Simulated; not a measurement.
System: wurtzite GaAs, space group P6_3mc (No. 186), 4 atoms in the cell, relaxed with r2SCAN; unstrained, a = 3.994 Å, c = 6.585 Å (hexagonal axes). The cell is strained along x with the other two lengths held, and the atoms are relaxed again with r2SCAN. Points keep the names of the unstrained cell; those that the strain makes unlike carry their reduced coordinates. Level of theory: PBE, built-in PAW set, no spin polarisation, no spin-orbit coupling, 12×12×4 k mesh, 420 eV cutoff.

At 0 % the lowest conduction levels at the points plotted lie 0.47 eV (Γ), 1.29 eV (L (½ ½ ½)/(½ 0 ½)), 1.29 eV (L (0 ½ ½)) and 1.33 eV (M (0 ½ 0)) above the valence top at Γ.

Q: How does each level move from −3 % to +2.5 %?

A: Γ falls by 0.25 eV, L (½ ½ ½)/(½ 0 ½) rises by 0.23 eV, L (0 ½ ½) goes from 1.20 through a maximum of 1.29 eV near 0 % to 1.16 eV and M (0 ½ 0) falls by 0.41 eV. Unstrained, the L points are equivalent. At −3 % the lowest conduction level is 1.07 eV at L (½ ½ ½)/(½ 0 ½) and 1.20 eV at L (0 ½ ½) above the valence top, a splitting of 0.14 eV, or 45 meV for each 1 % of strain on average. The lowest is the one at Γ, over the whole range, so among these points the gap stays direct.

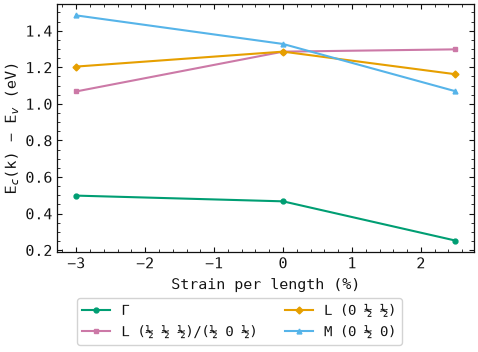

Lowest conduction level at each named k point, counted from the valence-band top at Γ.

```csv
strain,Γ (eV),L (½ ½ ½)/(½ 0 ½) (eV),L (0 ½ ½) (eV),M (0 ½ 0) (eV)
−3 %,0.50,1.07,1.20,1.48
0 %,0.47,1.29,1.29,1.33
+2.5 %,0.25,1.30,1.16,1.07
```

The strain splits the twofold valence top at Γ, and levels count from its highest part. Spin-orbit coupling is left out, which matters for As. LDA, GGA and most meta-GGA functionals understate gaps. The usual form of GaAs is zincblende.

Timing: 3 timed runs behind this (PBE single point; inputs of 4 atoms) took 4.8 to 10 s of wall time each, on 4 threads of Arm Neoverse V1 or Arm Neoverse V2. Launch command: `dft run input.yaml --threads 4 --pin off --max-ram 4608MiB --backend cpu --events-out ev --progress --plain --runs-dir out`. The hosts were shared with other jobs. The program was a development build.
